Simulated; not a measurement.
WS: single-point calculation

System: WS (Fm-3m, 2 atoms in the cell).
Method: DFT PBEsol, scalar-relativistic, plane waves, PAW, spin-polarised.

The structure was built on a prototype by a generator; it need not be a known phase. It belongs to a series of runs on one base structure; here: large parallel starting moments.

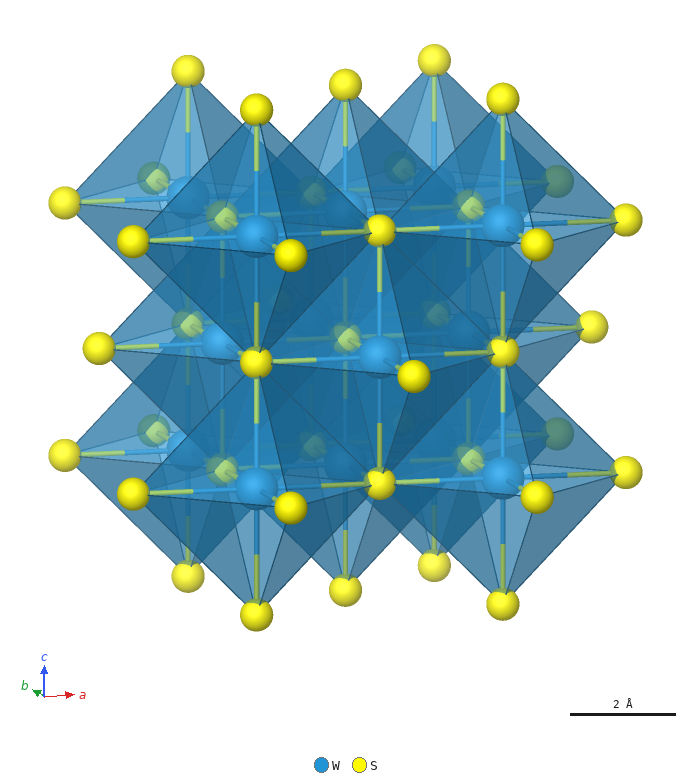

Fig. 1: The input geometry (polyhedral view of the cell 4 times as large as that of the calculation, set on its symmetry axes, seen slightly off an axis; polyhedra are completed across the faces of the cell). An atom can appear more than once, as a periodic image.

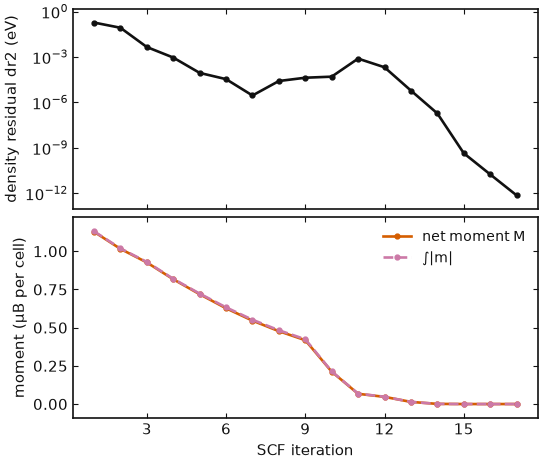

Fig. 2: Convergence of the self-consistent field: density residual dr2 and magnetic moment against the SCF iteration. The residual falls unevenly and jumps up by a factor of two or more 2 times on the way down. The net moment goes from 1.1 to 0.0 μB per cell, and ∫|m| falls to zero.

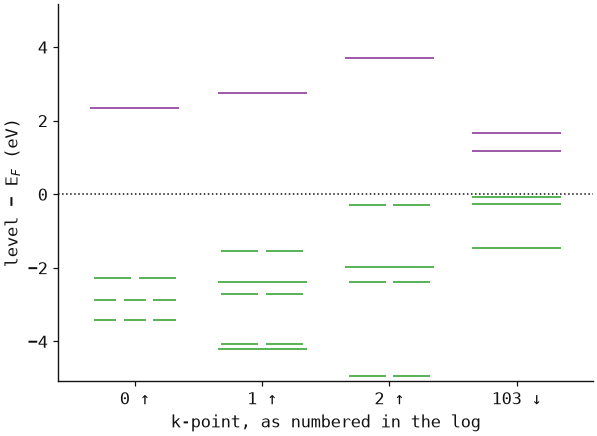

Fig. 3: Kohn–Sham levels near the Fermi level (dotted) at the few k-points that the log prints; levels within 0.02 eV of each other stand side by side. The system is metallic on the full mesh.

These pictures come from the run below.

**The input**
```yaml
crystal:
  lattice:
    - [0.0, 2.4499136187, 2.4499136187]
    - [2.4499136187, 0.0, 2.4499136187]
    - [2.4499136187, 2.4499136187, 0.0]
  atoms:
    - { symbol: W, position: [0.0, 0.0, 0.0], spin: 2.5 }
    - { symbol: S, position: [0.5, 0.5, 0.5] }
basis:
  ecutwfc: 420
kpoints:
  mp_grid: { grid: [14, 14, 14] }
hamiltonian:
  xc: pbesol
scf:
  occupations: { method: gaussian, width: 0.1 }
  lower_state_search: "off"
output:
  forces: true
  stress: true
  eigenvalues: true
  populations: true
magnetization:
  spin_polarized: true
```

Command:
```bash
dft run input.yaml --threads 1 --pin off --max-ram 2560MiB --backend cpu --events-out ev --progress --plain --runs-dir out
```

**What the program printed**
```
Engine: dft, x86_64-unknown-linux-gnu
Pseudopotentials: kind: paw
Pseudopotential: W, paw, valence charge 14, recommended cutoff 420 eV (normal), W.paw
Pseudopotential: S, paw, valence charge 6, recommended cutoff 420 eV (normal), S.paw
Functional definition: PBEsol
  exchange = pbesol_x
  correlation = pbesol_c
Crystal: 2 atoms, lattice volume = 29.409 Å³
Basis set: ecut = 420 eV, 561 PW (Γ), exchange–correlation on 48×48×48 points (8 copies of the dense FFT grid, shifted against one another)
Bands: 16, of which v1, the nominal top of the filled ones, is band 10 counted from 1 (9 counted from 0)
Symmetry: 48 space group operations
Space group: Fm-3m (ITA 225), of the structure as read, at distance tolerance 3.1e-5 Å
Magnetic group: BNS 225.116 (UNI 1618), of the structure as read, at distance tolerance 3.1e-5 Å
k-points: 104 of 2744
Non-local potential: W, projectors of the file, l = 0: 3, l = 1: 2, l = 2: 2, l = 3: 1
Non-local potential: S, projectors of the file, l = 0: 2, l = 1: 2, l = 2: 2
PAW form: soft (Blöchl's): semilocal exchange-correlation on the pseudo side does not see the compensation charge
PAW frozen core: W, regenerated for the run's functional, and the local potential with it (the file was generated under x = pbe(κ = 0.804, μ = 0.2195149727645171), c = pbe(β = 0.06672455060314922))
PAW frozen core: S, regenerated for the run's functional, and the local potential with it (the file was generated under x = pbe(κ = 0.804, μ = 0.2195149727645171), c = pbe(β = 0.06672455060314922))
PAW one-centre angular grid: W, 590 points (default); XC on 64 Gauss nodes
PAW one-centre angular grid: S, 110 points (default); XC on 64 Gauss nodes
Initial density: superposition of atomic densities (chi_scale 0.1, normalization cell)
Starting moments: Σ|m| = 2.5 μB on 1 of 2 sites
Initial wavefunctions: pseudopotential atomic-orbital guess
Functional: x = pbesol(κ = 0.804, μ = 0.12345679012345678), c = pbesol(β = 0.046)
iter 1 solved again at ethr=9.20e-4 eV; its pass at ethr=3.10e-3 eV (dr2=1.84e-1 eV) is discarded
SCF iter   1: F=—  HF=-11139.813909 eV  |F-HF|=—  |Δ(HF+E_count)|=         —  Δρ=7.29e-2 (↑7.29e-2 ↓6.44e-2)  dr2=1.88e-1  dr2_m=1.23e0  M=1.128 μB ∫|m|=1.131 μB  β_m=0.30  ethr=9.20e-4  ⟨swp⟩=1.0  Hψ=23344  notcnv=0
preconditioner: auto → none  [metal: Δε(μ)=0.013 eV  Ē_g=11.166 eV  σ=0.100 eV  W_gap=0.08  n_scr=8 (ndim 8)  ℏωp=23.7 eV  f_vac=0.000  D(μ)=2.06/eV (n_scr^D=14)  sad-step TF]
SCF iter   2: F=—  HF=-11139.955055 eV  |F-HF|=—  |Δ(HF+E_count)|=   1.41e-1  Δρ=5.33e-2 (↑5.33e-2 ↓4.85e-2)  dr2=8.52e-2  dr2_m=6.74e-1  M=1.016 μB ∫|m|=1.019 μB  β_m=0.30  ethr=9.20e-4  ⟨swp⟩=1.5  Hψ=4044  notcnv=0
SCF iter   3: F=—  HF=-11140.036404 eV  |F-HF|=—  |Δ(HF+E_count)|=   8.13e-2  Δρ=3.79e-2 (↑3.63e-2 ↓3.79e-2)  dr2=4.56e-3  dr2_m=3.69e-1  M=0.927 μB ∫|m|=0.930 μB  β_m=0.30  ethr=4.26e-4  ⟨swp⟩=2.4  Hψ=5511  notcnv=0
SCF iter   4: F=—  HF=-11140.091997 eV  |F-HF|=—  |Δ(HF+E_count)|=   5.56e-2  Δρ=2.90e-2 (↑2.90e-2 ↓2.83e-2)  dr2=9.21e-4  dr2_m=2.21e-1  M=0.817 μB ∫|m|=0.820 μB  β_m=0.30  ethr=2.28e-5  ⟨swp⟩=1.7  Hψ=5123  notcnv=0  defer=1
SCF iter   5: F=—  HF=-11140.127430 eV  |F-HF|=—  |Δ(HF+E_count)|=   3.54e-2  Δρ=2.26e-2 (↑2.26e-2 ↓2.24e-2)  dr2=8.94e-5  dr2_m=1.36e-1  M=0.719 μB ∫|m|=0.723 μB  β_m=0.30  ethr=4.60e-6  ⟨swp⟩=1.5  Hψ=4257  notcnv=0  defer=1
SCF iter   6: F=—  HF=-11140.151652 eV  |F-HF|=—  |Δ(HF+E_count)|=   2.42e-2  Δρ=1.81e-2 (↑1.81e-2 ↓1.80e-2)  dr2=3.46e-5  dr2_m=8.78e-2  M=0.627 μB ∫|m|=0.633 μB  β_m=0.30  ethr=4.47e-7  ⟨swp⟩=2.4  Hψ=5520  notcnv=0  defer=1
SCF iter   7: F=—  HF=-11140.169139 eV  |F-HF|=—  |Δ(HF+E_count)|=   1.75e-2  Δρ=1.47e-2 (↑1.47e-2 ↓1.47e-2)  dr2=2.88e-6  dr2_m=5.84e-2  M=0.546 μB ∫|m|=0.552 μB  β_m=0.30  ethr=1.73e-7  ⟨swp⟩=2.5  Hψ=5829  notcnv=0  defer=1
SCF iter   8: F=—  HF=-11140.182172 eV  |F-HF|=—  |Δ(HF+E_count)|=   1.30e-2  Δρ=1.23e-2 (↑1.23e-2 ↓1.21e-2)  dr2=2.60e-5  dr2_m=4.00e-2  M=0.477 μB ∫|m|=0.483 μB  β_m=0.30  ethr=1.44e-8  ⟨swp⟩=3.1  Hψ=6607  notcnv=0  defer=1
Mixer restart at iter 8: flushing history
spin-set hold released at iteration 8 (site moments contracting): the magnetisation degrees of freedom join the quasi-Newton model from the next iteration; the mixer history was flushed
SCF iter   9: F=—  HF=-11140.192012 eV  |F-HF|=—  |Δ(HF+E_count)|=   9.84e-3  Δρ=1.02e-2 (↑1.02e-2 ↓1.00e-2)  dr2=4.29e-5  dr2_m=2.76e-2  M=0.418 μB ∫|m|=0.424 μB  β_m=0.47  ethr=1.44e-8  ⟨swp⟩=3.1  Hψ=6590  notcnv=0  defer=2
SCF iter  10: F=—  HF=-11140.216316 eV  |F-HF|=—  |Δ(HF+E_count)|=   2.43e-2  Δρ=3.67e-3 (↑3.55e-3 ↓3.67e-3)  dr2=5.04e-5  dr2_m=3.49e-3  M=0.212 μB ∫|m|=0.214 μB  β_m=0.82  ethr=1.44e-8  ⟨swp⟩=4.4  Hψ=8602  notcnv=0  defer=2
SCF iter  11: F=—  HF=-11140.222534 eV  |F-HF|=—  |Δ(HF+E_count)|=   6.22e-3  Δρ=1.43e-3 (↑1.43e-3 ↓7.65e-4)  dr2=7.83e-4  dr2_m=2.44e-4  M=0.067 μB ∫|m|=0.068 μB  β_m=0.64  ethr=1.44e-8  ⟨swp⟩=4.0  Hψ=8579  notcnv=0  defer=80
SCF iter  12: F=—  HF=-11140.222675 eV  |F-HF|=—  |Δ(HF+E_count)|=   1.41e-4  Δρ=8.28e-4 (↑5.12e-4 ↓8.28e-4)  dr2=2.10e-4  dr2_m=9.61e-5  M=0.047 μB ∫|m|=0.048 μB  β_m=0.56  ethr=1.44e-8  ⟨swp⟩=4.0  Hψ=7844  notcnv=0  defer=102
SCF iter  13: F=—  HF=-11140.222888 eV  |F-HF|=—  |Δ(HF+E_count)|=   2.13e-4  Δρ=2.27e-4 (↑1.77e-4 ↓2.27e-4)  dr2=6.09e-6  dr2_m=8.24e-6  M=0.014 μB ∫|m|=0.014 μB  β_m=0.73  ethr=1.44e-8  ⟨swp⟩=3.2  Hψ=6963  notcnv=0  defer=121
SCF iter  14: F=—  HF=-11140.222912 eV  |F-HF|=—  |Δ(HF+E_count)|=   2.35e-5  Δρ=2.13e-5 (↑2.13e-5 ↓1.92e-5)  dr2=1.90e-7  dr2_m=4.31e-8  M=0.001 μB ∫|m|=0.001 μB  β_m=0.70  ethr=1.44e-8  ⟨swp⟩=2.3  Hψ=5360  notcnv=0  defer=126
iter 15 did not close the SCF: its close was put off for a magnetic moment that had not settled (scf_convergence_deferred on its scf_iter line)
SCF iter  15: F=-11140.222912 eV  HF=-11140.222912 eV  |F-HF|=3.55e-9  |Δ(HF+E_count)|=   4.94e-8  Δρ=3.96e-6 (↑3.96e-6 ↓3.74e-6)  dr2=4.49e-10  dr2_m=3.70e-9  M=-0.000 μB ∫|m|=0.000 μB  β_m=0.85  ethr=5.00e-10  ⟨swp⟩=7.8  Hψ=15246  notcnv=0
iter 16 did not close the SCF: its close was put off for a magnetic moment that had not settled (scf_convergence_deferred on its scf_iter line)
SCF iter  16: F=-11140.222912 eV  HF=-11140.222912 eV  |F-HF|=1.67e-10  |Δ(HF+E_count)|=   4.86e-9  Δρ=8.59e-7 (↑8.59e-7 ↓7.86e-7)  dr2=1.80e-11  dr2_m=1.76e-10  M=0.000 μB ∫|m|=0.000 μB  β_m=0.92  ethr=2.24e-12  ⟨swp⟩=1.0  Hψ=9594  notcnv=0
SCF iter  17: F=-11140.222912 eV  HF=-11140.222912 eV  |F-HF|=1.82e-12  |Δ(HF+E_count)|=  2.38e-10  Δρ=7.49e-8 (↑6.86e-8 ↓7.49e-8)  dr2=7.45e-13  dr2_m=1.22e-12  M=0.000 μB ∫|m|=0.000 μB  ethr=1.00e-12  ⟨swp⟩=1.0  Hψ=8455  notcnv=0
WARN: the starting moments were not kept: the SCF closed with an absolute magnetisation of 3.0e-6 μB, where they sum to 2.5 μB in size (1 site). That is at most 0.1 of that sum. Measured as dr2_m measures the in/out step, that magnetisation stands 1.8e-12 eV from none, at or under the dr2_threshold of 1.0e-7 eV: it is no larger than a step whose dr2_m would equal this threshold. The system may hold no moment; this SCF shows only that its start led to no more than that. To try another start: raise the starting moments (crystal.atoms[].spin, magnetization.per_species, magnetization.initial_magnetization, or on a non-collinear deck that types none of these the spinor_matrix: blocks that start its atoms; where the total moment is fixed, keep their sum and leave initial_magnetization as it is; typed ones take the place of any that the run laid by itself, positive ones on a crystal's lanthanoids without a Hubbard term where scf.initial_density.shell_occupations: [] is typed) or, if the notice of its spin-set hold's release reads "site moments contracting" or "site moments show no strong build", lengthen the hold (scf.mixing.spin_hold: { on: { confirm: 4 } }). Each may lead to a state that holds a moment. A second SCF, from the converged charge density, with the starting moments and any scf.initial_density.shell_occupations laid on it anew, would have followed, and was not run: the deck does not ask for one (magnetization.retry_lost_moments is false, the default). To let it run, set magnetization.retry_lost_moments: true and run the deck again, where that key's refused combinations let it; where memory then withholds it, that run's warning says so.
SCF 1 converged in 17 iterations: F = -11140.222912 eV  dr2 = 7.45e-13
  greatest PAW one-centre occupation: 1.000 electrons in one spin orbital (limit 2), on the W atom at site 0 (counted from 0), in its partial waves of l = 0
SCF converged after 17 iterations
Magnetization: 0.0000 μB (10.0000 up, 10.0000 down)
Absolute magnetization: 0.0000 μB (∫|ρ↑−ρ↓|, with the PAW one-centre terms)
Spin contamination: 0.0000 ħ² per cell (⟨S²⟩ above its minimum at these occupations)
Per-site moments (μB) at R_I (Å): [(1.9307959711060452e-6, 1.01058936771375), (3.570291235547592e-7, 1.01058936771375)]
Free energy (F): -11140.222912 eV
Harris-Foulkes:  -11140.222912 eV  (|F-HF|=1.82e-12)
Internal energy: -11140.210804 eV  (E = F + TS)
E sigma→0 (E₀):  -11140.216858 eV
Entropy (-TS):   -0.012108 eV (-6.054 meV/atom)
Fermi energy:    18.573736 eV
--- Per-component energies (eV) ---
  E_band       = -90.803615
  E_kinetic    = 565.664186
  E_local      = -818.501346  (includes V_loc(G=0)·N_el)
  E_nonlocal   = 33.372448
  E_hartree    = 295.368712
  E_xc         = -362.984855
  E_vxc        = -328.355654  (∫ρ·V_xc dr)
  E_paw        = -9021.415670  (= ΣΔE_a)
  E_vpaw       = -133.720596  (= ΣTr[D̂ρ^β])
  E_aug_tail   = -0.000060  (compensation charges beyond the density's cutoff)
  E_ewald      = -1831.997960
  E_core_change = 0.283741  (= ΣΔE_core)
  E_smearing   = -0.012108  (= −TS)
  E_closure    = 0.000000  (closes the sum)
  Σ components = -11140.222912   (vs F -11140.222912, Δ=0.00e0)
--- Forces (eV/Å), atoms counted from 1 ---
  atom   1  W     -0.00000000    -0.00000000    -0.00000000
  atom   2  S      0.00000000    -0.00000000    -0.00000000
  max |Σ_I F_I| component: 4.21e-30 eV/Å
--- Stress (GPa, compression-positive) ---
       -0.038065      -0.000000       0.000000
       -0.000000      -0.038065      -0.000000
        0.000000       0.000000      -0.038065
  P = ⅓ Tr σ = -0.0381 GPa (-0.381 kbar)
--- Band table (eV; the first three rows and the last of 208) ---
  k-point 0 ↑: bands = ["-56.1013", "-20.3525", "-20.3525", "-20.3525", "1.1552", "15.1602", "15.1602", "15.1602", "15.7101", "15.7101", "15.7101", "16.2898", "16.2898", "20.9288", "26.5683", "31.7847"]
  k-point 1 ↑: bands = ["-56.1009", "-20.3630", "-20.3537", "-20.3537", "1.2441", "14.3566", "14.4920", "14.4920", "15.8694", "15.8694", "16.1796", "17.0278", "17.0278", "21.3179", "26.7905", "31.2010"]
  k-point 2 ↑: bands = ["-56.0998", "-20.3922", "-20.3570", "-20.3570", "1.5036", "13.1430", "13.6228", "13.6228", "16.1735", "16.1735", "16.5900", "18.2694", "18.2694", "22.2755", "27.2475", "30.1389"]
  k-point 103 ↓: bands = ["-56.0911", "-20.4892", "-20.4658", "-20.4293", "3.1828", "11.2738", "11.3403", "11.6303", "17.1216", "18.3114", "18.5019", "19.7460", "20.2282", "25.4905", "27.1622", "27.7121"]
--- Löwdin populations: 2 sites ---
  site symbol       q [e]    m [muB]
     0      W     13.8225     0.0000
     1      S      5.9347     0.0000
  spilling = 0.012142 (of n_electrons = 20.000000)
```

**Key numbers**

| quantity | value |
| --- | --- |
| outcome | converged |
| space group (tolerance 0.01 Å) | Fm-3m (225) |
| electrons treated | 20 |
| free energy | −11140.2229 eV |
| Fermi energy | 18.574 eV |
| gap on the k-point mesh | none (metallic) |
| net moment of the cell | 0.00 μB |
| integrated absolute moment | 0.00 μB |
| pressure | −0.04 GPa |
| largest force (length of the vector) | under 0.001 eV/Å |
| hardware | 1 thread of Intel Xeon @ 2.50GHz (Skylake/Cascade Lake), 192 GiB of memory available, shared host |
| wall time | 14 s |
| peak memory | 0.42 GiB |

**Notes**

Warnings of the run: starting moments were lost or changed. Spin–orbit coupling is left out, which matters for W.
